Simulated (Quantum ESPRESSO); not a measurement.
# Projected density-of-states run of GaP (part 2 of 2)

The same run, continued: GaP (4 atoms in the cell); Kohn-Sham DFT of a periodic cell, PBE with rVV10, SPMS 1.0 PBE, no spin polarisation (Quantum ESPRESSO 7.5); cutoff 952.4 eV, 8×8×5 k-mesh, fermi-dirac of 0.2 eV. The structure was made by swapping elements on the sites of another compound; it need not be a known phase.

Geometry of the input (Å; fractional positions):
```
3.7812  0.0000  0.0000
-1.8906  3.2746  0.0000
0.0000  0.0000  5.0709
Ga 0.0000  0.0000  0.0000
Ga 0.0000  0.0000  0.5000
P  0.3333  0.6667  0.2500
P  0.6667  0.3333  0.7500
```

Output, continued:
```
    -3.8226  -3.6651  -3.5858  -3.3838  -3.3326  -3.3099  -3.2794  -3.2022
    -3.1979  -3.1217  -1.7765   1.9819   5.2344   5.6122   8.1758   8.2448
    11.4510  11.6853  13.3123  14.0075  14.2773  15.3660  16.9839  17.3462
    17.7836  19.8919

          k = 0.0000 0.2887 0.1491 (  4201 PWs)   bands (ev):

    -3.7497  -3.6305  -3.5525  -3.3730  -3.3320  -3.3262  -3.2916  -3.2428
    -3.2297  -3.1833  -1.5642   1.2489   5.3482   6.5134   8.0006   8.3962
    11.0927  11.3604  12.5439  14.0847  15.3330  15.7341  17.0456  17.7201
    18.1289  19.0530

          k = 0.0000 0.2887 0.2983 (  4208 PWs)   bands (ev):

    -3.5668  -3.5364  -3.4642  -3.4174  -3.3564  -3.3519  -3.3437  -3.3066
    -3.3012  -3.2795  -0.9439   0.0444   5.8738   6.6210   8.8749   9.0321
    10.0009  10.5276  12.4273  13.6677  16.3232  16.4756  17.2390  17.3843
    18.1572  19.7766

          k = 0.0000 0.4330 0.0000 (  4182 PWs)   bands (ev):

    -3.8192  -3.7233  -3.5907  -3.3981  -3.3189  -3.3093  -3.2657  -3.2056
    -3.1979  -3.0974  -0.7930   1.8018   4.4794   6.2192   6.9328   7.5939
     9.4451  11.7326  12.4634  13.6341  14.2486  14.7169  18.9811  19.2510
    20.1567  20.6987

          k = 0.0000 0.4330 0.1491 (  4190 PWs)   bands (ev):

    -3.7463  -3.6858  -3.5569  -3.3858  -3.3458  -3.3039  -3.2795  -3.2482
    -3.2279  -3.1613  -0.5876   1.5850   4.0016   5.9047   7.5546   7.8268
    10.2151  10.8760  12.2086  13.1029  15.6393  15.7794  18.3296  19.4052
    19.6563  20.5002

          k = 0.0000 0.4330 0.2983 (  4187 PWs)   bands (ev):

    -3.5839  -3.5591  -3.4670  -3.4475  -3.3545  -3.3529  -3.3423  -3.3025
    -3.2879  -3.2662  -0.0054   0.8397   4.0662   4.8428   8.5058   9.0288
     9.5708  10.3754  12.2658  13.8815  15.9742  17.1734  17.5809  19.0876
    19.9677  20.5595

          k = 0.0000-0.5774 0.0000 (  4178 PWs)   bands (ev):

    -3.8178  -3.7466  -3.5928  -3.4039  -3.3228  -3.2994  -3.2602  -3.2069
    -3.1977  -3.0873   0.2913   0.7716   4.5962   6.2100   7.3930   7.3990
     7.8843  11.7111  12.1401  13.5339  14.1473  14.4940  20.7282  20.7785
    21.1763  21.2039

          k = 0.0000-0.5774 0.1491 (  4176 PWs)   bands (ev):

    -3.7448  -3.7078  -3.5588  -3.3910  -3.3513  -3.2941  -3.2753  -3.2502
    -3.2265  -3.1523   0.4696   0.8866   4.0623   4.9568   7.6297   8.0080
     9.5350  10.7722  12.1083  12.6316  15.6829  15.7174  18.8679  20.6010
    20.8162  21.7122

          k = 0.0000-0.5774 0.2983 (  4174 PWs)   bands (ev):

    -3.6011  -3.5572  -3.4682  -3.4588  -3.3565  -3.3542  -3.3400  -3.3017
    -3.2800  -3.2602   0.8795   1.0764   3.4110   3.7132   8.3210   9.1176
     9.4117  10.3036  12.4357  13.7256  16.2046  16.2331  17.8790  20.0082
    20.2759  21.7382

          k = 0.1250 0.2165 0.0000 (  4205 PWs)   bands (ev):

    -3.8237  -3.6428  -3.5889  -3.3754  -3.3444  -3.3053  -3.2856  -3.2010
    -3.1981  -3.1289  -1.9764   1.8982   5.0388   6.3156   7.4529  10.1326
    10.4968  12.2068  13.4568  13.9191  14.9071  15.6893  16.2147  16.3572
    18.3522  19.5188

          k = 0.1250 0.2165 0.1491 (  4190 PWs)   bands (ev):

    -3.7507  -3.6092  -3.5557  -3.3662  -3.3369  -3.3244  -3.2980  -3.2402
    -3.2305  -3.1899  -1.7650   1.1025   5.8464   6.4740   7.8759   9.7001
     9.9483  12.1652  13.5607  13.6633  14.6784  16.0974  16.6672  16.9207
    17.9194  19.0277

          k = 0.1250 0.2165 0.2983 (  4209 PWs)   bands (ev):

    -3.5683  -3.5192  -3.4690  -3.4013  -3.3653  -3.3537  -3.3348  -3.3155
    -3.2998  -3.2838  -1.1430  -0.1419   6.7636   6.8269   8.8118   9.0680
     9.5181  11.2608  13.3364  13.7294  14.6487  15.9063  17.0175  17.3066
    18.8161  19.2223

          k = 0.1250 0.3608 0.0000 (  4185 PWs)   bands (ev):

    -3.8201  -3.6938  -3.6009  -3.3852  -3.3280  -3.3105  -3.2749  -3.2039
    -3.1986  -3.1052  -1.1771   2.1279   4.5988   5.8257   6.5770   8.8429
    10.5659  10.6061  12.2600  13.5419  15.5500  16.3097  16.4042  18.4291
    20.1255  20.1338

          k = 0.1250 0.3608 0.1491 (  4193 PWs)   bands (ev):

    -3.7473  -3.6581  -3.5675  -3.3750  -3.3369  -3.3183  -3.2886  -3.2444
    -3.2301  -3.1683  -0.9678   1.6101   4.5655   5.7359   7.6015   8.2712
     9.5700  11.3990  12.9952  13.9635  14.9436  16.3763  16.7987  18.7033
    19.3255  20.1941

          k = 0.1250 0.3608 0.2983 (  4183 PWs)   bands (ev):

    -3.5646  -3.5589  -3.4848  -3.4217  -3.3673  -3.3451  -3.3356  -3.3032
    -3.2988  -3.2734  -0.3633   0.5690   4.9268   5.5103   7.6452   8.3127
     9.8534  11.5882  13.0895  14.1645  15.6153  16.7021  17.1339  18.0602
    18.7540  20.4018

          k = 0.1250 0.5052 0.0000 (  4190 PWs)   bands (ev):

    -3.8177  -3.7295  -3.6087  -3.3937  -3.3152  -3.3140  -3.2666  -3.2059
    -3.1987  -3.0888  -0.0390   1.3893   3.9893   6.3363   7.0055   7.7191
     8.6726  10.5530  11.8635  13.0617  15.5142  16.3310  18.3754  20.4589
    20.8970  21.6913

          k = 0.1250 0.5052 0.1491 (  4178 PWs)   bands (ev):

    -3.7448  -3.6919  -3.5753  -3.3824  -3.3435  -3.3060  -3.2817  -3.2464
    -3.2287  -3.1539   0.1491   1.4188   3.7414   5.2245   6.9299   8.6011
     9.2701  10.1841  12.8891  13.4490  14.7518  17.2088  18.4643  19.1742
    20.7737  21.2951

          k = 0.1250 0.5052 0.2983 (  4177 PWs)   bands (ev):

    -3.5899  -3.5572  -3.4971  -3.4326  -3.3692  -3.3414  -3.3368  -3.3012
    -3.2875  -3.2660   0.6537   1.2286   3.5510   4.1428   7.0627   7.9406
    10.3548  11.6072  12.8829  14.2259  15.9371  16.4068  17.4233  18.6929
    19.7148  20.8353

          k = 0.2500 0.4330 0.0000 (  4176 PWs)   bands (ev):

    -3.8176  -3.7051  -3.6319  -3.3777  -3.3344  -3.3042  -3.2765  -3.2045
    -3.2002  -3.0904  -0.2045   2.0395   3.2780   6.2875   6.8186   8.6749
     9.1966   9.8097  10.3520  14.6729  16.1847  17.0766  17.8022  19.1949
    20.2169  21.6005

          k = 0.2500 0.4330 0.1491 (  4194 PWs)   bands (ev):

    -3.7448  -3.6691  -3.5984  -3.3693  -3.3391  -3.3150  -3.2916  -3.2424
    -3.2318  -3.1556  -0.0112   1.8622   3.4545   5.1585   7.3919   7.8860
     8.7572  11.2890  11.8476  14.8546  16.4749  16.5243  16.6280  19.6123
    20.1509  20.7195

          k = 0.2500 0.4330 0.2983 (  4181 PWs)   bands (ev):

    -3.5733  -3.5578  -3.5189  -3.4145  -3.3803  -3.3362  -3.3266  -3.3047
    -3.2943  -3.2729   0.5290   1.2702   3.9271   4.4754   6.5673   6.7890
    10.8440  12.2699  14.0250  14.6170  15.8669  16.2056  17.4762  17.5766
    18.1616  19.9193

          k = 0.2500 0.5774 0.0000 (  4204 PWs)   bands (ev):

    -3.8166  -3.7037  -3.6505  -3.3727  -3.3387  -3.2998  -3.2786  -3.2044
    -3.2011  -3.0849   0.8810   1.2564   2.7225   6.6871   7.8884   8.0300
     8.4254   8.9591   9.9451  14.8798  17.4119  17.7189  18.3956  18.8241
    20.2911  21.1420

          k = 0.2500 0.5774 0.1491 (  4187 PWs)   bands (ev):

    -3.7438  -3.6678  -3.6168  -3.3652  -3.3416  -3.3119  -3.2942  -3.2405
    -3.2330  -3.1512   1.0225   1.3594   2.8383   5.4444   6.5799   7.5496
     9.7636  10.1865  11.5686  15.0827  16.5160  17.9013  18.0535  18.7841
    19.2014  20.9740

          k = 0.2500 0.5774 0.2983 (  4186 PWs)   bands (ev):

    -3.5740  -3.5557  -3.5360  -3.4105  -3.3865  -3.3306  -3.3247  -3.3050
    -3.2903  -3.2763   1.3383   1.5013   3.2105   4.0563   5.9897   6.3954
    11.5998  12.1667  13.7254  15.3437  15.6920  16.7218  17.1304  17.6273
    18.9323  19.8769

     the Fermi energy is    12.0069 ev

!    total energy              =    -322.64890502 Ry
     estimated scf accuracy    <          1.6E-10 Ry
     smearing contrib. (-TS)   =      -0.01301525 Ry
     internal energy E=F+TS    =    -322.63588976 Ry

     The total energy is F=E-TS. E is the sum of the following terms:
     one-electron contribution =    -110.90651807 Ry
     hartree contribution      =      87.10115707 Ry
     xc contribution           =     -86.91687003 Ry
     ewald contribution        =    -211.91365874 Ry

     convergence has been achieved in   9 iterations

     Forces acting on atoms (cartesian axes, Ry/au):

     atom    1 type  1   force =     0.00000000   -0.00000000   -0.00000000
     atom    2 type  1   force =     0.00000000   -0.00000000   -0.00000000
     atom    3 type  2   force =     0.00000000   -0.00000000    0.00000000
     atom    4 type  2   force =     0.00000000    0.00000000    0.00000000

     Total force =     0.000000     Total SCF correction =     0.000000

     Computing stress (Cartesian axis) and pressure

          total   stress  (Ry/bohr**3)                   (kbar)     P=      124.74
   0.00033668  -0.00000000   0.00000000           49.53       -0.00        0.00
  -0.00000000   0.00033668   0.00000000           -0.00       49.53        0.00
   0.00000000   0.00000000   0.00187053            0.00        0.00      275.16

=------------------------------------------------------------------------------=
   JOB DONE.
=------------------------------------------------------------------------------=
```

File pp_density.out:
```
This program is part of the open-source Quantum ESPRESSO suite
     for quantum simulation of materials; please cite
         "P. Giannozzi et al., J. Phys.:Condens. Matter 21 395502 (2009);
         "P. Giannozzi et al., J. Phys.:Condens. Matter 29 465901 (2017);
         "P. Giannozzi et al., J. Chem. Phys. 152 154105 (2020);
          URL
     in publications or presentations arising from this work. More details at

     ./tmp/pwscf.save/

     IMPORTANT: XC functional enforced from input :
     Exchange-correlation= PBE-VV10
                           (   0   0   3   4  26   0   0)
     Any further DFT definition will be discarded
     Please, verify this is what you really want

     G-vector sticks info
     --------------------
     sticks:   dense  smooth     PW     G-vecs:    dense   smooth      PW
     Sum         979     979    283                33549    33549    5181

     Using Slab Decomposition

Carrying out rVV10 run using the following parameters:
Nqs =      20    Nr_points =    1024   r_max =   100.000
b_value =  6.30000    beta =  0.00901
     q_mesh =  0.00010000  0.00030000  0.00058939  0.00100810
               0.00161396  0.00249058  0.00375900  0.00559430
               0.00824984  0.01209221  0.01765183  0.02569619
               0.03733578  0.05417739  0.07854596  0.11380545
               0.16482331  0.23864234  0.34545298  0.50000000

Gradients computed in Reciprocal space

     Calling punch_plot, plot_num =   0
     Writing data to file  density.dat
     Reading data from file  density.dat

     Writing data to be plotted to file density.cube
     Plot Type: 3D                     Output format: Gaussian cube

=------------------------------------------------------------------------------=
   JOB DONE.
=------------------------------------------------------------------------------=
```

File pp_potential.out:
```
This program is part of the open-source Quantum ESPRESSO suite
     for quantum simulation of materials; please cite
         "P. Giannozzi et al., J. Phys.:Condens. Matter 21 395502 (2009);
         "P. Giannozzi et al., J. Phys.:Condens. Matter 29 465901 (2017);
         "P. Giannozzi et al., J. Chem. Phys. 152 154105 (2020);
          URL
     in publications or presentations arising from this work. More details at

     ./tmp/pwscf.save/

     IMPORTANT: XC functional enforced from input :
     Exchange-correlation= PBE-VV10
                           (   0   0   3   4  26   0   0)
     Any further DFT definition will be discarded
     Please, verify this is what you really want

     G-vector sticks info
     --------------------
     sticks:   dense  smooth     PW     G-vecs:    dense   smooth      PW
     Sum         979     979    283                33549    33549    5181

     Using Slab Decomposition

Carrying out rVV10 run using the following parameters:
Nqs =      20    Nr_points =    1024   r_max =   100.000
b_value =  6.30000    beta =  0.00901
     q_mesh =  0.00010000  0.00030000  0.00058939  0.00100810
               0.00161396  0.00249058  0.00375900  0.00559430
               0.00824984  0.01209221  0.01765183  0.02569619
               0.03733578  0.05417739  0.07854596  0.11380545
               0.16482331  0.23864234  0.34545298  0.50000000

Gradients computed in Reciprocal space

     Calling punch_plot, plot_num =  11
     Writing data to file  potential.dat
     Reading data from file  potential.dat

     Writing data to be plotted to file potential.cube
     Plot Type: 3D                     Output format: Gaussian cube

=------------------------------------------------------------------------------=
   JOB DONE.
=------------------------------------------------------------------------------=
```

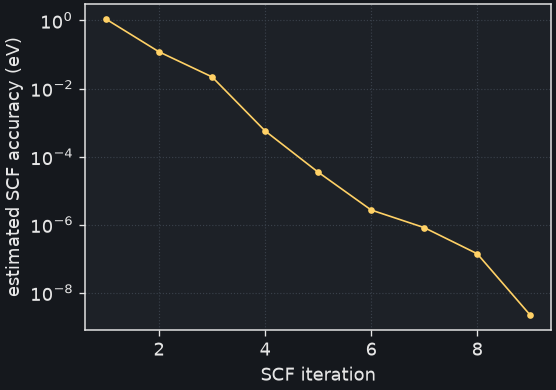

Fig. 1: Convergence of the self-consistent field: estimated SCF accuracy against the iteration. The field takes 9 iterations in all.

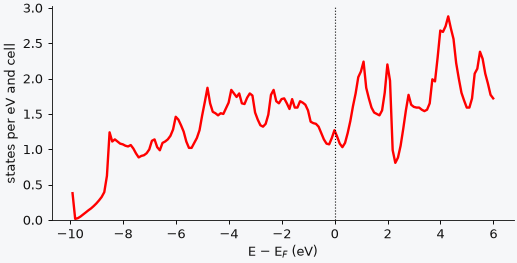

Fig. 2: Density of states from the levels on the mesh of the run, whose fine structure reflects that mesh, with energies from the Fermi level of the run. At the top of the window the curve may fall because the computed bands end.

Time and hardware: the Quantum ESPRESSO run behind this (4 atoms in its input) took 2.2 min (wall time) on one thread of Intel Xeon Platinum 8488C (Sapphire Rapids). The host was shared with other jobs, which can slow a run.
